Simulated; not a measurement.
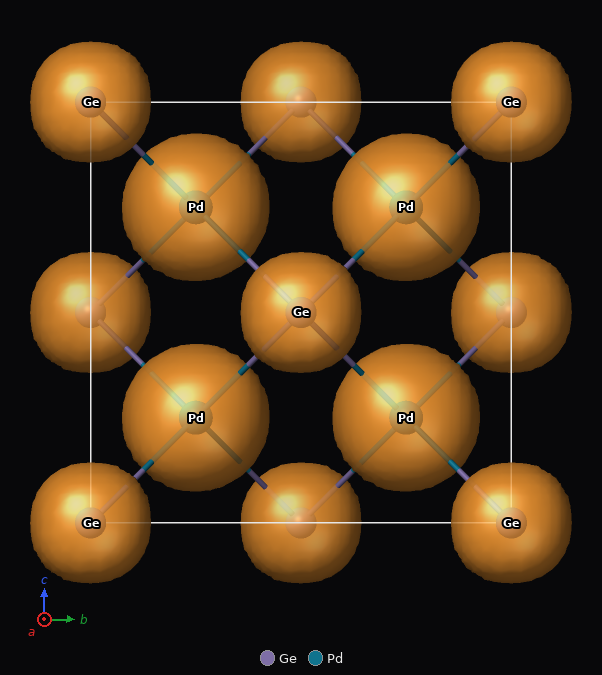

Figure 1: GePd$_{2}$. Isosurface of the valence electron density at 0.6 e/Å³ (orange), seen along the a axis. Sticks mark near contacts.

Space group Fm-3m; started from the cadmium chloride_166 prototype, which need not be the ambient phase.

The calculation used an electronic-structure code, DFT PBE, scalar-relativistic, plane waves, PAW.

> Which contacts does the surface bridge?

At this value the density breaks into separate islands; it holds about 80 % of the electrons treated as valence (semicore included). It bridges none of the near contacts. It is pinched off along the shortest Ge–Pd (2.54 Å) contacts. On the grid the lowest density along these lines, outside the cores, is 0.4 e/Å³ (Ge–Pd, 2.54 Å).

> Does the calculation give a band gap?

It has no gap at the Fermi level in this calculation.

Run time: the PBE cell relaxation behind this (3 atoms in its input) needed 88 s of wall time on one thread of Arm Neoverse V1, with a peak memory of 0.5 GiB. The host was shared, so the time is rough. The program was a development build.
